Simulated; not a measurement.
## What a change does: single-point calculation on MgO

System: MgO (2 atoms in the cell).
Method of run A: DFT PBE, scalar-relativistic, plane waves, PAW, spin-polarised.

The structure was made by a generator, so it may or may not be a known phase. Text and figures count atoms from 1; the logs count them from 0 in places.

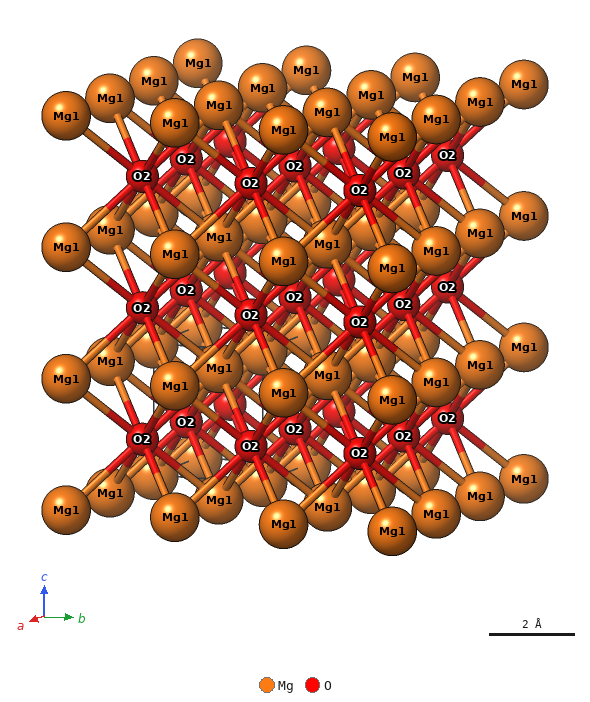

Figure 1. The structure (ball-and-stick view of the cell of the calculation, repeated 3 × 3 × 3, seen slightly off an axis; atoms are numbered from 1 in the order of the input).

### The input, run A
```yaml
crystal:
  lattice:
    - [2.77030787, 0.0, 0.0]
    - [0.0, 2.77030787, 0.0]
    - [0.0, 0.0, 3.14777363]
  atoms:
    - { symbol: Mg, position: [0.0, 0.0, 0.0] }
    - { symbol: O, position: [0.5, 0.5, 0.5], spin: 1.0 }
basis:
  ecutwfc: 420
kpoints:
  mp_grid: { grid: [6, 6, 6] }
hamiltonian:
  xc: pbe
scf:
  occupations: { method: gaussian, width: 0.1 }
  lower_state_search: "off"
output:
  forces: true
  stress: true
  eigenvalues: true
  populations: true
magnetization:
  spin_polarized: true
```

Launched with:
```bash
dft run input.yaml --threads 1 --pin off --max-ram 2048MiB --backend cpu --events-out ev --progress --plain --runs-dir out
```

Hardware: 1 thread of Arm Neoverse V1, 24 GiB of memory available, shared host.

### Output, shortened to warnings, some set-up lines, iterations and results (run A)
```
WARN: the starting moments were not kept: the SCF closed with an absolute magnetisation of 2.0e-6 μB, where they sum to 1 μB in size (1 site). That is at most 0.1 of that sum. Measured as dr2_m measures the in/out step, that magnetisation stands 4.2e-12 eV from none, at or under the dr2_threshold of 1.0e-7 eV: it is no larger than a step whose dr2_m would equal this threshold. The system may hold …
Basis set: ecut = 420 eV, 495 PW (Γ), exchange–correlation on 40×40×48 points (8 copies of the dense FFT grid, shifted against one another)
Symmetry: 16 space group operations
k-points: 40 of 216
Initial density: superposition of atomic densities (chi_scale 0.1, normalization cell, long waves kept (reshape's long-wave potential 0.00 eV rms))
[...]
SCF iter   1: F=—  HF=-2491.702590 eV  |F-HF|=—  |Δ(HF+E_count)|=         —  Δρ=7.68e-2 (↑7.68e-2 ↓4.47e-2)  dr2=7.74e-1  dr2_m=5.37e-1  M=0.063 μB ∫|m|=0.290 μB  β_m=0.30  …
SCF iter   2: F=—  HF=-2491.712122 eV  |F-HF|=—  |Δ(HF+E_count)|=   9.53e-3  Δρ=5.12e-2 (↑5.12e-2 ↓4.03e-2)  dr2=2.82e-1  dr2_m=3.42e-1  M=0.011 μB ∫|m|=0.224 μB  β_m=0.30  …
SCF iter   3: F=—  HF=-2491.772403 eV  |F-HF|=—  |Δ(HF+E_count)|=   6.03e-2  Δρ=3.29e-2 (↑3.29e-2 ↓2.89e-2)  dr2=4.94e-2  dr2_m=1.92e-1  M=0.009 μB ∫|m|=0.179 μB  β_m=0.30  …
SCF iter   4: F=—  HF=-2491.828377 eV  |F-HF|=—  |Δ(HF+E_count)|=   5.60e-2  Δρ=2.25e-2 (↑2.20e-2 ↓2.25e-2)  dr2=1.70e-3  dr2_m=1.08e-1  M=0.009 μB ∫|m|=0.144 μB  β_m=0.30  …
SCF iter   5: F=—  HF=-2491.850348 eV  |F-HF|=—  |Δ(HF+E_count)|=   2.20e-2  Δρ=1.68e-2 (↑1.68e-2 ↓1.66e-2)  dr2=2.49e-5  dr2_m=6.19e-2  M=0.009 μB ∫|m|=0.118 μB  β_m=0.30  …
[... 6 lines ...]
SCF iter  12: F=-2491.879207 eV  HF=-2491.879207 eV  |F-HF|=6.84e-8  |Δ(HF+E_count)|=   3.36e-5  Δρ=2.35e-5 (↑1.89e-5 ↓2.35e-5)  dr2=1.31e-8  dr2_m=9.67e-8  M=-0.000 μB …
SCF iter  13: F=-2491.879207 eV  HF=-2491.879207 eV  |F-HF|=1.63e-9  |Δ(HF+E_count)|=   8.56e-8  Δρ=2.50e-6 (↑2.50e-6 ↓2.27e-6)  dr2=1.26e-10  dr2_m=1.23e-9  M=0.000 μB …
SCF iter  14: F=-2491.879207 eV  HF=-2491.879207 eV  |F-HF|=8.96e-11  |Δ(HF+E_count)|=   2.34e-9  Δρ=8.93e-7 (↑8.93e-7 ↓8.34e-7)  dr2=1.19e-12  dr2_m=1.65e-10  M=0.000 μB …
SCF iter  15: F=-2491.879207 eV  HF=-2491.879207 eV  |F-HF|=3.18e-12  |Δ(HF+E_count)|=  1.43e-10  Δρ=2.12e-7 (↑2.12e-7 ↓2.07e-7)  dr2=6.72e-14  dr2_m=9.67e-12  M=0.000 μB …
SCF 1 converged in 15 iterations: F = -2491.879207 eV  dr2 = 6.72e-14
SCF converged after 15 iterations
Magnetization: 0.0000 μB (8.0000 up, 8.0000 down)
Absolute magnetization: 0.0000 μB (∫|ρ↑−ρ↓|, with the PAW one-centre terms)
Spin contamination: 0.0000 ħ² per cell (⟨S²⟩ above its minimum at these occupations)
Per-site moments (μB) at R_I (Å): [(-1.8128372387360469e-7, 1.036551234940607), (1.446707180625099e-6, 1.036551234940607)]
Free energy (F): -2491.879207 eV
Harris-Foulkes:  -2491.879207 eV  (|F-HF|=3.18e-12)
Internal energy: -2491.878175 eV  (E = F + TS)
E sigma→0 (E₀):  -2491.878691 eV
Entropy (-TS):   -0.001032 eV (-0.516 meV/atom)
Fermi energy:    7.046011 eV
--- Per-component energies (eV) ---
  E_band       = -342.475776
  E_kinetic    = 247.904894
  E_local      = -1721.735936  (includes V_loc(G=0)·N_el)
  E_nonlocal   = 142.737308
  E_hartree    = 592.089060
  E_xc         = -102.619995
  E_vxc        = -131.317304  (∫ρ·V_xc dr)
  E_paw        = -450.305265  (= ΣΔE_a)
  E_vpaw       = -64.245176  (= ΣTr[D̂ρ^β])
  E_aug_tail   = 0.002326  (compensation charges beyond the density's cutoff)
  E_ewald      = -1199.950566
  E_smearing   = -0.001032  (= −TS)
  E_closure    = 0.000000  (closes the sum)
  Σ components = -2491.879207   (vs F -2491.879207, Δ=0.00e0)
--- Forces (eV/Å), atoms counted from 1 ---
  atom   1  Mg     0.00000000    -0.00000000     0.00000000
  atom   2  O      0.00000000     0.00000000     0.00000000
  max |Σ_I F_I| component: 2.05e-29 eV/Å
--- Stress (GPa, compression-positive) ---
       -2.259070       0.000000       0.000000
        0.000000      -2.259070       0.000000
        0.000000       0.000000     -52.109874
  P = ⅓ Tr σ = -18.8760 GPa (-188.760 kbar)
--- Löwdin populations: 2 sites ---
  site symbol       q [e]    m [muB]
     0     Mg      8.5653    -0.0000
     1      O      7.2413     0.0000
  spilling = 0.012089 (of n_electrons = 16.000000)
```

For run B the input was changed thus:
```diff
-    - { symbol: O, position: [0.5, 0.5, 0.5], spin: 1.0 }
+    - { symbol: O, position: [0.5, 0.5, 0.5] }
-  populations: true
-magnetization:
-  spin_polarized: true
```

How does run B compare with run A?

The energy is the same within 0.01 meV per atom. The SCF takes 7 iterations against 15. The two runs start from different initial densities, which also moves the count.

### Output, shortened to warnings, some set-up lines, iterations and results (run B)
```
Basis set: ecut = 420 eV, 495 PW (Γ), exchange–correlation on 40×40×48 points (8 copies of the dense FFT grid, shifted against one another)
Symmetry: 16 space group operations
k-points: 40 of 216
Initial density: superposition of atomic densities (neutral atoms: chi_scale 0, normalization atom), corrected by the library's trained network
[...]
SCF iter   1: F=—  HF=-2491.879881 eV  |F-HF|=—  |Δ(HF+E_count)|=         —  Δρ=2.28e-3  dr2=1.24e-3  ethr=1.77e-3  ⟨swp⟩=5.4  Hψ=2745  notcnv=0
SCF iter   2: F=—  HF=-2491.879315 eV  |F-HF|=—  |Δ(HF+E_count)|=   5.66e-4  Δρ=1.48e-3  dr2=6.25e-4  ethr=7.73e-6  ⟨swp⟩=2.1  Hψ=966  notcnv=0
SCF iter   3: F=—  HF=-2491.879375 eV  |F-HF|=—  |Δ(HF+E_count)|=   6.01e-5  Δρ=1.50e-3  dr2=4.60e-4  ethr=3.91e-6  ⟨swp⟩=2.0  Hψ=646  notcnv=0
SCF iter   4: F=—  HF=-2491.879283 eV  |F-HF|=—  |Δ(HF+E_count)|=   9.25e-5  Δρ=6.74e-4  dr2=9.54e-5  ethr=2.88e-6  ⟨swp⟩=1.1  Hψ=496  notcnv=0
SCF iter   5: F=—  HF=-2491.879209 eV  |F-HF|=—  |Δ(HF+E_count)|=   7.39e-5  Δρ=1.69e-4  dr2=5.45e-6  ethr=5.96e-7  ⟨swp⟩=1.9  Hψ=549  notcnv=0
SCF iter   6: F=—  HF=-2491.879208 eV  |F-HF|=—  |Δ(HF+E_count)|=   1.44e-6  Δρ=6.43e-5  dr2=8.45e-7  ethr=3.41e-8  ⟨swp⟩=2.1  Hψ=699  notcnv=0
SCF iter   7: F=-2491.879207 eV  HF=-2491.879207 eV  |F-HF|=2.66e-8  |Δ(HF+E_count)|=   2.30e-7  Δρ=1.22e-5  dr2=3.08e-8  ethr=6.25e-10  ⟨swp⟩=3.0  Hψ=1792  notcnv=0
SCF 1 converged in 7 iterations: F = -2491.879207 eV  dr2 = 3.08e-8
SCF converged after 7 iterations
Free energy (F): -2491.879207 eV
Harris-Foulkes:  -2491.879207 eV  (|F-HF|=2.66e-8)
Internal energy: -2491.878175 eV  (E = F + TS)
E sigma→0 (E₀):  -2491.878691 eV
Entropy (-TS):   -0.001032 eV (-0.516 meV/atom)
Fermi energy:    7.045827 eV
--- Per-component energies (eV) ---
  E_band       = -342.477253
  E_kinetic    = 247.906141
  E_local      = -1721.739408  (includes V_loc(G=0)·N_el)
  E_nonlocal   = 142.738052
  E_hartree    = 592.091143
  E_xc         = -102.620149
  E_vxc        = -131.317490  (∫ρ·V_xc dr)
  E_paw        = -450.305715  (= ΣΔE_a)
  E_vpaw       = -64.246094  (= ΣTr[D̂ρ^β])
  E_aug_tail   = 0.002326  (compensation charges beyond the density's cutoff)
  E_ewald      = -1199.950566
  E_smearing   = -0.001032  (= −TS)
  E_closure    = 0.000000  (closes the sum)
  Σ components = -2491.879207   (vs F -2491.879207, Δ=0.00e0)
--- Forces (eV/Å), atoms counted from 1 ---
  atom   1  Mg    -0.00000000     0.00000000     0.00000000
  atom   2  O      0.00000000     0.00000000     0.00000000
  max |Σ_I F_I| component: 2.52e-29 eV/Å
--- Stress (GPa, compression-positive) ---
       -2.259243       0.000000       0.000000
        0.000000      -2.259243       0.000000
        0.000000       0.000000     -52.110775
  P = ⅓ Tr σ = -18.8764 GPa (-188.764 kbar)
```

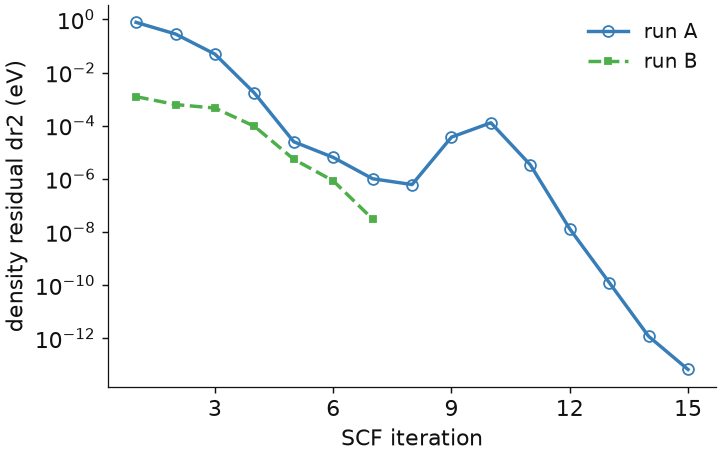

Figure 2. Convergence of the two runs: density residual dr2 against the SCF iteration. Run A takes 15 iterations in all, and run B takes 7.

### The two runs side by side

| quantity | run A | run B |
| --- | --- | --- |
| outcome | converged | converged |
| free energy per atom (eV) | −1245.9396 | −1245.9396 |
| energy per atom, smearing taken to zero (eV) | −1245.9393 | −1245.9393 |
| gap on the mesh (eV) | 0.00 | 0.00 |
| net moment of the cell (μB) | 0.00 | – |
| absolute moment of the cell (μB) | 0.00 | – |
| pressure (GPa) | −18.88 | −18.88 |
| largest force (eV/Å) | 0.000 | 0.000 |
| SCF iterations | 15 | 7 |
| irreducible k-points | 40 | 40 |
| plane waves at Γ | 495 | 495 |
| wall time (shared host) | 3.2 s | 0.88 s |

For run A: Warnings: starting moments were lost or changed.
